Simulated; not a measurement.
## Ni: a changed input and its effect

System: Ni (Pm-3m, 1 atom in the cell).
Method of the first run: DFT, LDA (PW92), plane waves (420 eV) with PAW, scalar-relativistic, spin-polarised.

Text and figures count atoms from 1; the logs count them from 0 in places.

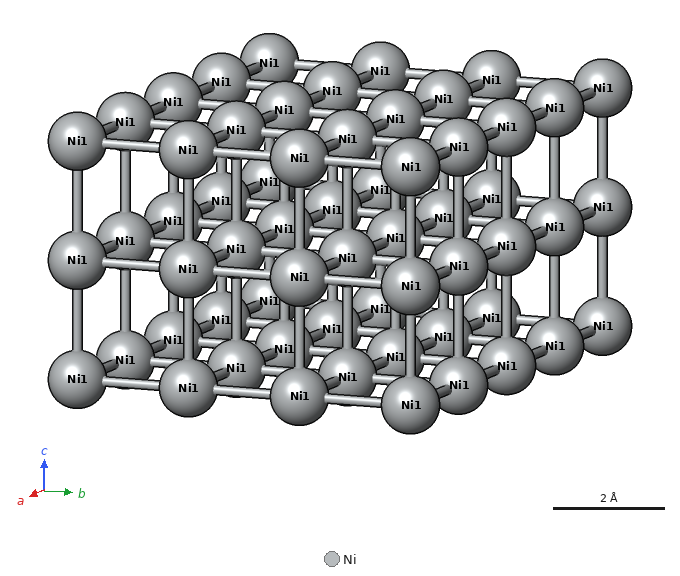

Fig. 1: The structure as given in the input (ball-and-stick view of the cell of the calculation, repeated 4 × 3 × 2, seen slightly off an axis; atoms are numbered from 1 in the order of the input).

Input, the first run:
```yaml
crystal:
  lattice:
    - [2.1980554348, 0.0, 0.0]
    - [0.0, 2.1980554348, 0.0]
    - [0.0, 0.0, 2.1980554348]
  atoms:
    - { symbol: Ni, position: [0.0, 0.0, 0.0], spin: 0.463 }
hamiltonian:
  xc: lda
  pseudopotentials:
    kind: paw
    paw:
      Ni: "pseudopotentials/Ni.paw"
basis:
  ecutwfc: 420
  fft_grid_basis: typed
kpoints:
  mp_grid: { grid: [23, 23, 23], shift: [0, 0, 0] }
magnetization:
  spin_polarized: true
scf:
  occupations: { method: fermi_dirac, width: 0.05 }
output:
  stress: true
```

Hardware: 2 threads of an Arm (aarch64) CPU, shared host.

Output, shortened to warnings, some set-up lines, iterations and results (the first run):
```
Warning: [file] the record states the generating functional pbe (its physics header spells it `PBE`), which answers neither for hamiltonian.xc's functional nor for the lda family's — results may be inconsistent (PPs are generated against a specific XC)
Basis set: ecut = 420 eV, 203 PW (Γ)
Symmetry: 48 space group operations
k-points: 364 of 12167
Initial density: superposition of atomic densities (chi_scale 0.1, normalization cell)
[...]
SCF iter   1: F=—  HF=-5771.322145 eV  |F-HF|=—  |Δ(HF+E_count)|=         —  Δρ=1.07e-1 (↑2.58e-2 ↓1.07e-1)  dr2=7.79e-1  dr2_m=2.52e-1  M=0.712 μB ∫|m|=0.723 μB  β_m=0.30  …
SCF iter   2: F=—  HF=-5771.246452 eV  |F-HF|=—  |Δ(HF+E_count)|=   7.57e-2  Δρ=3.73e-2 (↑3.73e-2 ↓1.11e-2)  dr2=4.12e-2  dr2_m=4.80e-2  M=0.621 μB ∫|m|=0.632 μB  β_m=0.30  …
SCF iter   3: F=—  HF=-5771.723598 eV  |F-HF|=—  |Δ(HF+E_count)|=   4.77e-1  Δρ=2.07e-2 (↑2.07e-2 ↓4.55e-3)  dr2=2.46e-2  dr2_m=9.29e-3  M=0.582 μB ∫|m|=0.593 μB  β_m=0.51  …
SCF iter   4: F=—  HF=-5772.358850 eV  |F-HF|=—  |Δ(HF+E_count)|=   6.35e-1  Δρ=2.86e-2 (↑1.04e-2 ↓2.86e-2)  dr2=9.22e-2  dr2_m=9.71e-3  M=0.489 μB ∫|m|=0.502 μB  β_m=0.52  …
SCF iter   5: F=—  HF=-5772.487091 eV  |F-HF|=—  |Δ(HF+E_count)|=   1.28e-1  Δρ=7.60e-3 (↑2.74e-3 ↓7.60e-3)  dr2=6.24e-3  dr2_m=9.79e-4  M=0.450 μB ∫|m|=0.463 μB  β_m=0.88  …
SCF iter   6: F=—  HF=-5772.558192 eV  |F-HF|=—  |Δ(HF+E_count)|=   7.11e-2  Δρ=4.10e-3 (↑7.41e-4 ↓4.10e-3)  dr2=1.36e-3  dr2_m=3.41e-4  M=0.400 μB ∫|m|=0.413 μB  β_m=0.94  …
SCF iter   7: F=—  HF=-5772.559515 eV  |F-HF|=—  |Δ(HF+E_count)|=   1.32e-3  Δρ=1.23e-4 (↑1.23e-4 ↓3.12e-5)  dr2=7.49e-7  dr2_m=5.17e-7  M=0.391 μB ∫|m|=0.403 μB  β_m=0.97  …
SCF iter   8: F=—  HF=-5772.559519 eV  |F-HF|=—  |Δ(HF+E_count)|=   3.98e-6  Δρ=1.30e-4 (↑3.10e-5 ↓1.30e-4)  dr2=1.58e-6  dr2_m=2.63e-7  M=0.391 μB ∫|m|=0.404 μB  β_m=0.97  …
SCF iter   9: F=—  HF=-5772.559519 eV  |F-HF|=—  |Δ(HF+E_count)|=   1.66e-7  Δρ=2.40e-5 (↑7.99e-6 ↓2.40e-5)  dr2=6.17e-8  dr2_m=7.70e-9  M=0.391 μB ∫|m|=0.403 μB  β_m=0.92  …
SCF iter  10: F=-5772.559519 eV  HF=-5772.559519 eV  |F-HF|=8.19e-11  |Δ(HF+E_count)|=   8.24e-9  Δρ=9.76e-7 (↑9.76e-7 ↓3.56e-7)  dr2=9.38e-11  dr2_m=1.49e-11  M=0.391 μB …
SCF 1 converged in 10 iterations: F = -5772.559519 eV  dr2 = 9.38e-11
SCF converged after 10 iterations
Magnetization: 0.3908 μB (9.1954 up, 8.8046 down)
Absolute magnetization: 0.4036 μB (∫|ρ↑−ρ↓|, with the PAW one-centre terms)
Spin contamination: 0.0010 ħ² per cell (⟨S²⟩ above its minimum at these occupations)
Per-site moments (μB) at R_I (Å): [(0.39318161101712046, 0.9066978668550001)]
Free energy (F): -5772.559519 eV
Harris-Foulkes:  -5772.559519 eV  (|F-HF|=8.19e-11)
Internal energy: -5772.545742 eV  (E = F + TS)
E sigma→0 (E₀):  -5772.552630 eV
Entropy (-TS):   -0.013777 eV (-13.777 meV/atom)
Fermi energy:    18.290218 eV
--- Per-component energies (eV) ---
  E_band       = -279.523950
  E_kinetic    = 286.420742
  E_local      = -3510.741139  (includes V_loc(G=0)·N_el)
  E_nonlocal   = 641.390759
  E_hartree    = 1471.228361
  E_xc         = -85.151017
  E_vxc        = -110.244326  (∫ρ·V_xc dr)
  E_paw        = -1564.973528  (= ΣΔE_a)
  E_vpaw       = -528.806459  (= ΣTr[D̂ρ^β])
  E_aug_tail   = 0.000501  (compensation charges beyond the density's cutoff)
  E_ewald      = -3011.154542
  E_core_change = 0.434120  (= ΣΔE_core)
  E_smearing   = -0.013777  (= −TS)
  E_closure    = -0.000000  (closes the sum)
  Σ components = -5772.559519   (vs F -5772.559519, Δ=0.00e0)
--- Stress (GPa, compression-positive) ---
       18.930487      -0.000000       0.000000
       -0.000000      18.930487       0.000000
        0.000000       0.000000      18.930487
  P = ⅓ Tr σ = 18.9305 GPa (189.305 kbar)
```

The input of the second run differs as follows (lines with − go, lines with + come):
```diff
-    - [2.1980554348, 0.0, 0.0]
-    - [0.0, 2.1980554348, 0.0]
-    - [0.0, 0.0, 2.1980554348]
+    - [2.2294604697, 0.0, 0.0]
+    - [0.0, 2.2294604697, 0.0]
+    - [0.0, 0.0, 2.2294604697]
```

What does this change do to the results?

With the same functional and potentials, the second run lies 38.7 meV per atom lower. The pressure goes from 18.93 to 8.36 GPa. The volume per atom goes from 10.62 to 11.08 Å³. The cell is scaled evenly with the atoms at fixed fractional positions, so −ΔP/Δ ln V estimates the bulk modulus midway between the two volumes: about 250 GPa. The SCF takes 11 iterations against 10.

Output, shortened to warnings, some set-up lines, iterations and results (the second run):
```
Warning: [file] the record states the generating functional pbe (its physics header spells it `PBE`), which answers neither for hamiltonian.xc's functional nor for the lda family's — results may be inconsistent (PPs are generated against a specific XC)
Basis set: ecut = 420 eV, 203 PW (Γ)
Symmetry: 48 space group operations
k-points: 364 of 12167
Initial density: superposition of atomic densities (chi_scale 0.1, normalization cell)
[...]
SCF iter   1: F=—  HF=-5771.463820 eV  |F-HF|=—  |Δ(HF+E_count)|=         —  Δρ=1.04e-1 (↑2.37e-2 ↓1.04e-1)  dr2=6.74e-1  dr2_m=2.85e-1  M=0.733 μB ∫|m|=0.745 μB  β_m=0.30  …
SCF iter   2: F=—  HF=-5771.395455 eV  |F-HF|=—  |Δ(HF+E_count)|=   6.84e-2  Δρ=3.91e-2 (↑3.91e-2 ↓1.23e-2)  dr2=4.49e-2  dr2_m=5.91e-2  M=0.643 μB ∫|m|=0.655 μB  β_m=0.31  …
SCF iter   3: F=—  HF=-5771.852911 eV  |F-HF|=—  |Δ(HF+E_count)|=   4.57e-1  Δρ=2.10e-2 (↑2.10e-2 ↓5.49e-3)  dr2=1.90e-2  dr2_m=1.44e-2  M=0.610 μB ∫|m|=0.623 μB  β_m=0.50  …
SCF iter   4: F=—  HF=-5772.436715 eV  |F-HF|=—  |Δ(HF+E_count)|=   5.84e-1  Δρ=2.64e-2 (↑9.22e-3 ↓2.64e-2)  dr2=8.17e-2  dr2_m=9.07e-3  M=0.517 μB ∫|m|=0.532 μB  β_m=0.57  …
SCF iter   5: F=—  HF=-5772.548938 eV  |F-HF|=—  |Δ(HF+E_count)|=   1.12e-1  Δρ=8.33e-3 (↑3.31e-3 ↓8.33e-3)  dr2=9.13e-3  dr2_m=8.66e-4  M=0.476 μB ∫|m|=0.491 μB  β_m=0.88  …
SCF iter   6: F=—  HF=-5772.597930 eV  |F-HF|=—  |Δ(HF+E_count)|=   4.90e-2  Δρ=1.46e-3 (↑7.63e-4 ↓1.46e-3)  dr2=5.28e-5  dr2_m=1.22e-4  M=0.431 μB ∫|m|=0.446 μB  β_m=0.94  …
SCF iter   7: F=—  HF=-5772.598232 eV  |F-HF|=—  |Δ(HF+E_count)|=   3.01e-4  Δρ=1.76e-3 (↑3.88e-4 ↓1.76e-3)  dr2=2.85e-4  dr2_m=5.65e-5  M=0.427 μB ∫|m|=0.442 μB  β_m=0.94  …
SCF iter   8: F=—  HF=-5772.598247 eV  |F-HF|=—  |Δ(HF+E_count)|=   1.54e-5  Δρ=3.18e-4 (↑5.26e-5 ↓3.18e-4)  dr2=6.73e-6  dr2_m=2.76e-6  M=0.425 μB ∫|m|=0.440 μB  β_m=0.93  …
SCF iter   9: F=—  HF=-5772.598248 eV  |F-HF|=—  |Δ(HF+E_count)|=   1.03e-6  Δρ=5.85e-5 (↑2.24e-5 ↓5.85e-5)  dr2=4.33e-7  dr2_m=3.71e-8  M=0.426 μB ∫|m|=0.440 μB  β_m=0.96  …
SCF iter  10: F=—  HF=-5772.598248 eV  |F-HF|=—  |Δ(HF+E_count)|=   1.79e-8  Δρ=1.87e-5 (↑3.08e-6 ↓1.87e-5)  dr2=2.74e-8  dr2_m=7.51e-9  M=0.426 μB ∫|m|=0.440 μB  β_m=0.96  …
SCF iter  11: F=-5772.598248 eV  HF=-5772.598248 eV  |F-HF|=2.11e-9  |Δ(HF+E_count)|=   3.35e-9  Δρ=4.68e-6 (↑1.71e-6 ↓4.68e-6)  dr2=2.69e-9  dr2_m=2.57e-10  M=0.426 μB …
SCF 1 converged in 11 iterations: F = -5772.598248 eV  dr2 = 2.69e-9
SCF converged after 11 iterations
Magnetization: 0.4255 μB (9.2128 up, 8.7872 down)
Absolute magnetization: 0.4405 μB (∫|ρ↑−ρ↓|, with the PAW one-centre terms)
Spin contamination: 0.0012 ħ² per cell (⟨S²⟩ above its minimum at these occupations)
Per-site moments (μB) at R_I (Å): [(0.4290459107400219, 0.9196524437512499)]
Free energy (F): -5772.598248 eV
Harris-Foulkes:  -5772.598248 eV  (|F-HF|=2.11e-9)
Internal energy: -5772.584074 eV  (E = F + TS)
E sigma→0 (E₀):  -5772.591161 eV
Entropy (-TS):   -0.014174 eV (-14.174 meV/atom)
Fermi energy:    17.305325 eV
--- Per-component energies (eV) ---
  E_band       = -295.454109
  E_kinetic    = 285.461135
  E_local      = -3578.998804  (includes V_loc(G=0)·N_el)
  E_nonlocal   = 641.274927
  E_hartree    = 1497.698208
  E_xc         = -84.720784
  E_vxc        = -109.678508  (∫ρ·V_xc dr)
  E_paw        = -1564.995040  (= ΣΔE_a)
  E_vpaw       = -528.905647  (= ΣTr[D̂ρ^β])
  E_aug_tail   = 0.000428  (compensation charges beyond the density's cutoff)
  E_ewald      = -2968.738265
  E_core_change = 0.434120  (= ΣΔE_core)
  E_smearing   = -0.014174  (= −TS)
  E_closure    = -0.000000  (closes the sum)
  Σ components = -5772.598248   (vs F -5772.598248, Δ=0.00e0)
--- Stress (GPa, compression-positive) ---
        8.356921      -0.000000       0.000000
       -0.000000       8.356921       0.000000
        0.000000       0.000000       8.356921
  P = ⅓ Tr σ = 8.3569 GPa (83.569 kbar)
```

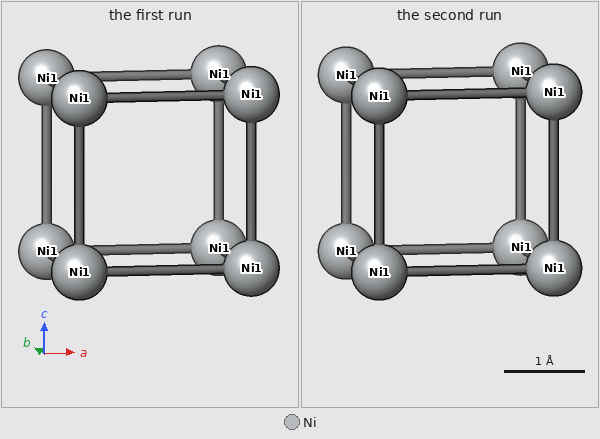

Fig. 2: The two input geometries at one scale (ball-and-stick view of the cell of the calculation, seen slightly off an axis). No atom moves by more than 0.005 Å relative to the cell. Cell: a = b = c 2.198 → 2.229 Å (+1.4 %). Volume +4.3 %. Among the contacts that change: Ni1–Ni1 2.198 → 2.229 Å.

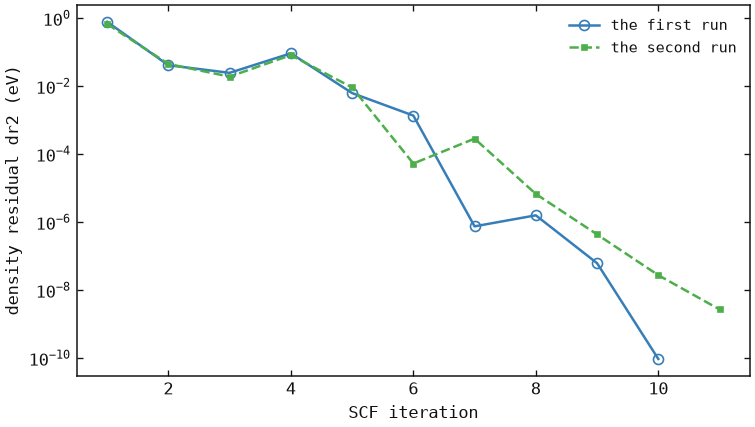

Fig. 3: Convergence of the two runs: density residual dr2 against the SCF iteration. The first run takes 10 iterations in all, and the second run takes 11.

The two runs side by side:

| quantity | the first run | the second run |
| --- | --- | --- |
| outcome | converged | converged |
| free energy per atom (eV) | −5772.5595 | −5772.5982 |
| energy per atom, smearing taken to zero (eV) | −5772.5526 | −5772.5912 |
| net moment of the cell (μB) | 0.39 | 0.43 |
| absolute moment of the cell (μB) | 0.40 | 0.44 |
| pressure (GPa) | 18.93 | 8.36 |
| volume per atom (Å³) | 10.62 | 11.08 |
| SCF iterations | 10 | 11 |
| irreducible k-points | 364 | 364 |
| plane waves at Γ | 203 | 203 |
| wall time (shared host) | 6.6 s | 7.2 s |

For both runs: Warnings: the PAW datasets were made with another functional. For the first run: The cell is under a pressure of 18.9 GPa at this level, so it is not at its volume of zero pressure. For the second run: The cell is under a pressure of 8.4 GPa at this level, so it is not at its volume of zero pressure.
